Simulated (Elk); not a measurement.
# Density-of-states calculation, with input and output: Ni (part 1 of 2)

Ni (Fm-3m, 4 atoms in the cell), computed with DFT, PBE, all-electron APW+lo, core hole, Dirac cores, scalar-relativistic bands, spin-polarised (Elk 11.2.3 (patched build)).

The structure was built on a prototype by a generator; it need not be a known phase. It belongs to a series of runs on one base structure; here: hole of 1 electron in 2p3/2 of atom 1 (Ni).

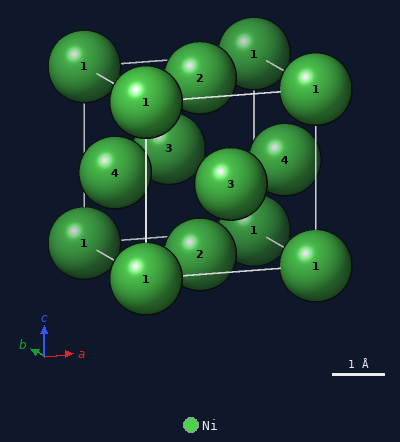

Figure 1. The structure (spheres-only view of the cell of the calculation, seen slightly off an axis; atoms are numbered from 1 in the order of the input).

**Summary**

| quantity | value |
| --- | --- |
| outcome | converged |
| space group (tolerance 0.01 Å) | Fm-3m (225) |
| total energy | −6052.024648 hartree |
| Fermi energy | 0.287511 hartree |
| hardware | 1 thread of Arm Neoverse V1, 24 GiB of memory available, shared host |
| wall time | 2.7 min |
| peak memory | 0.12 GiB |

**Remarks**

The electronic state found may not be the lowest one. The program warns: core states of species 1 leak from the muffin-tin; core states of species 2 leak from the muffin-tin.

**Input (elk.in)**
```
tasks
  0
  10

xctype
  20

rgkmax
  7.0

gmaxvr
  12.0

lmaxapw
  8

lmaxo
  6

lmaxi
  3

nrmtscf
  1.5

nempty
  12

epspot
  1e-06

epsengy
  1e-05

maxscl
  120

lradstp
  4

swidth
  0.003

reducebf
  0.5

spinpol
  .true.

sppath
  './'

avec
  6.65070674675 0.00000000000 0.00000000000
  0.00000000000 6.65070674675 0.00000000000
  0.00000000000 0.00000000000 6.65070674675

atoms
  2
  'Ni_h1.in'
  1
  0.000000000000 0.000000000000 0.000000000000   0.000 0.000 -0.500
  'Ni.in'
  3
  0.500000000000 0.500000000000 0.000000000000   0.000 0.000 -0.500
  0.500000000000 0.000000000000 0.500000000000   0.000 0.000 -0.500
  0.000000000000 0.500000000000 0.500000000000   0.000 0.000 -0.500

ngridk
  7 7 7

wplot
  150 100 1
  -0.45 0.75
```

Launch command:
```bash
OMP_NUM_THREADS=1 elk
```

**Standard output**
```
┌─────────────────────────────────┐
│ Elk code version 11.2.3 started │
└─────────────────────────────────┘

Info(readinput): the functional depends on the density's gradient
 twice the muffin-tin radial points are taken where nrmtscf is not given

┌──────────────────┐
│ Current task : 0 │
└──────────────────┘

Warning(gndstate): core states of species 1 leak from the muffin-tin :   0.5699409791E-03

Warning(gndstate): core states of species 2 leak from the muffin-tin :   0.6859118530E-03

┌───────────────────┐
│ Current task : 10 │
└───────────────────┘

Info(writedos):
 Total density of states written to TDOS.OUT

 Partial density of states written to PDOS_Sss_Aaaaa.OUT
 for all species and atoms

 Spin-quantisation axis :    0.000000000       0.000000000       1.000000000

 Eigenvalues of a random matrix symmetrised with the site
 symmetries in the Yₗₘ basis written to ELMIREP.OUT for all
 species and atoms. Degenerate eigenvalues correspond to
 irreducible representations of each site symmetry group

 Interstitial density of states written to IDOS.OUT

 Fermi energy is at zero in plots

 DOS units are states/Hartree/unit cell

┌──────────────────┐
│ Elk code stopped │
└──────────────────┘
```

**INFO.OUT (set-up, first and last loops)**
```
┌─────────────────────────┐
│ Elk code version 11.2.3 │
└─────────────────────────┘

All units are atomic (Hartree, Bohr, etc.)

┌─────────────────────────────────────────────────┐
│ Ground-state run starting from atomic densities │
└─────────────────────────────────────────────────┘

Lattice vectors :
   6.650706747       0.000000000       0.000000000
   0.000000000       6.650706747       0.000000000
   0.000000000       0.000000000       6.650706747

Reciprocal lattice vectors :
  0.9447394911       0.000000000       0.000000000
   0.000000000      0.9447394911       0.000000000
   0.000000000       0.000000000      0.9447394911

Unit cell volume      :    294.1733973
Brillouin zone volume :   0.8432108944

Muffin-tin inner radius fraction :   0.1000000000E-01

Nuclei treated as point charges

Species : 1 (Ni_h1)
 parameters loaded from : Ni_h1.in
 name : nickel
 nuclear charge    :   -28.00000000
 electronic charge :    28.00000000
 atomic mass :    106991.5231
 muffin-tin radius :    2.230000000
 number of radial points in muffin-tin :    749
 inner part over the whole radius :   0.9861208080E-02
 number on inner part of muffin-tin    :    533
 approximate nuclear radius :   0.7325707712E-04
 number of mesh points to nuclear radius :    266
 atomic positions (lattice), magnetic fields (Cartesian) :
  1 :   0.00000000  0.00000000  0.00000000    0.00000000  0.00000000 -0.50000000

Species : 2 (Ni)
 parameters loaded from : Ni.in
 name : nickel
 nuclear charge    :   -28.00000000
 electronic charge :    28.00000000
 atomic mass :    106991.5231
 muffin-tin radius :    2.230000000
 number of radial points in muffin-tin :    749
 inner part over the whole radius :   0.9861208080E-02
 number on inner part of muffin-tin    :    533
 approximate nuclear radius :   0.7325707712E-04
 number of mesh points to nuclear radius :    266
 atomic positions (lattice), magnetic fields (Cartesian) :
  1 :   0.50000000  0.50000000  0.00000000    0.00000000  0.00000000 -0.50000000
  2 :   0.50000000  0.00000000  0.50000000    0.00000000  0.00000000 -0.50000000
  3 :   0.00000000  0.50000000  0.50000000    0.00000000  0.00000000 -0.50000000

Total number of atoms per unit cell :    4
Total muffin-tin volume :    185.8074785
 ratio of muffin-tin to unit cell volume :   0.6316257018

Spin treatment :
 spin-polarised
 global magnetic field (Cartesian) :    0.000000000       0.000000000       0.000000000
 collinear magnetisation in z-direction

Number of Bravais lattice symmetries :   48
Number of crystal symmetries         :   48
Crystal has inversion symmetry
Real symmetric eigensolver will be used

k-point grid :      7     7     7
k-point offset :    0.000000000       0.000000000       0.000000000
k-point set is reduced with full crystal symmetry group
Total number of k-points :       20

Muffin-tin radius times maximum |G+k| :    7.000000000
 using average radius
Maximum |G+k| for APW functions       :    3.139013453
Maximum (1/2)|G+k|²                   :    4.926702729
Maximum |G| for potential and density :    12.00000000
Constant for pseudocharge density :    7
 order of it for each species :   14  14
 order of it for pair densities of each species (exact exchange by exxq0 0: 14) :   10  10
Radial integration step length :    4

G-vector grid sizes :     27    27    27
Number of G-vectors :     8601

Maximum angular momentum used for
 APW functions            :    8
 outer part of muffin-tin :    6
 inner part of muffin-tin :    3

Total nuclear charge    :   -112.0000000
Total core charge       :    47.00000000
Total valence charge    :    65.00000000
Total excess charge     :    0.000000000
Total electronic charge :    112.0000000

Effective Wigner radius, rₛ :   0.8559181872

Number of empty states         :     48
Total number of valence states :    162
Total number of core states    :     48

Third-order local-orbitals added for an l without core states : T
Total number of local-orbitals :     88

Exchange-correlation functional :     20     0     0
 Perdew-Burke-Ernzerhof, Phys. Rev. Lett. 77, 3865 (1996)
 gradient requirement :    1
 generalised gradient approximation (GGA)

Smearing type :    3
 Fermi-Dirac
Smearing width :   0.3000000000E-02
Effective electronic temperature (K) :    947.3250744

Mixing type :    3
 Broyden mixing, J. Phys. A: Math. Gen. 17, L317 (1984)

Kohn-Sham potential initialised from atomic data

┌──────────────────────────────┐
│ Self-consistent loop started │
└──────────────────────────────┘

┌─────────────────┐
│ Loop number : 1 │
└─────────────────┘

Energies :
 Fermi                       :     0.21210431273325
 sum of occupied eigenvalues :     -3492.1120738752
 electron kinetic            :      6146.5942332656
 core electron kinetic       :      5491.2783210309
 Coulomb                     :     -11946.680299133
 Coulomb potential           :     -9303.0164009853
 nuclear-nuclear             :     -1080.9473344229
 electron-nuclear            :     -12470.489536907
 Hartree                     :      1604.7565721969
 Madelung                    :     -7295.1720986399
 xc potential                :     -335.41820757252
 xc effective B-field        :    -0.11059728641784
 external B-field            :      0.0000000000000
 exchange                    :     -247.09356280034
 correlation                 :     -5.3681402478033
 electron entropic           :    -0.56685322440588E-02
 total energy                :     -6052.5534374473
 (external B-field energy excluded from total)

Charges :
 core                        :    47.00000000
 valence                     :    65.00000000
 interstitial                :    4.338399895
 muffin-tins (core leakage)
  species : 1 (Ni_h1)
   atom 1                    :    26.97394443     (  0.5669480123E-03)
  species : 2 (Ni)
   atom 1                    :    26.89588523     (  0.6874985915E-03)
   atom 2                    :    26.89588523     (  0.6874985915E-03)
   atom 3                    :    26.89588523     (  0.6874985915E-03)
 total in muffin-tins        :    107.6616001
 total calculated charge     :    111.9966378
 total charge                :    112.0000000
 error                       :   0.3362232803E-02

Moments :
 interstitial                :  -0.2618575832
 muffin-tins
  species : 1 (Ni_h1)
   atom 1                    :   0.4250888964
  species : 2 (Ni)
   atom 1                    :    1.179857350
   atom 2                    :    1.179857350
   atom 3                    :    1.179857350
 total in muffin-tins        :    3.964660947
 total moment                :    3.702803363

┌─────────────────┐
│ Loop number : 2 │
└─────────────────┘

Energies :
 Fermi                       :     0.21256679124646
 sum of occupied eigenvalues :     -3492.0388765879
 electron kinetic            :      6138.4013137443
 core electron kinetic       :      5487.2204978980
 Coulomb                     :     -11946.818746290
 Coulomb potential           :     -9302.9225310090
 nuclear-nuclear             :     -1080.9473344229
 electron-nuclear            :     -12470.863422125
 Hartree                     :      1604.9920102575
 Madelung                    :     -7295.3574807857
 xc potential                :     -327.40181153192
 xc effective B-field        :    -0.10976148720244
 external B-field            :      0.0000000000000
 exchange                    :     -247.10748220069
 correlation                 :     -5.3681539327740
 electron entropic           :    -0.56551174801707E-02
 total energy                :     -6060.8987237969
 (external B-field energy excluded from total)

Charges :
 core                        :    47.00000000
 valence                     :    65.00000000
 interstitial                :    4.332538979
 muffin-tins (core leakage)
  species : 1 (Ni_h1)
   atom 1                    :    26.97344550     (  0.5668478177E-03)
  species : 2 (Ni)
   atom 1                    :    26.89800517     (  0.6871432931E-03)
   atom 2                    :    26.89800517     (  0.6871432931E-03)
   atom 3                    :    26.89800517     (  0.6871432931E-03)
 total in muffin-tins        :    107.6674610
 total calculated charge     :    111.9966393
 total charge                :    112.0000000
 error                       :   0.3360719055E-02

Moments :
 interstitial                :  -0.2619500154
 muffin-tins
  species : 1 (Ni_h1)
   atom 1                    :   0.4221177781
  species : 2 (Ni)
   atom 1                    :    1.175158874
   atom 2                    :    1.175158874
   atom 3                    :    1.175158874
 total in muffin-tins        :    3.947594400
 total moment                :    3.685644385

RMS change in Kohn-Sham potential (target) :    4.008743803     (  0.1000000000E-05)
Absolute change in total energy (target)   :    8.345286350     (  0.1000000000E-04)

[... loops left out ...]

┌──────────────────┐
│ Loop number : 24 │
└──────────────────┘
```
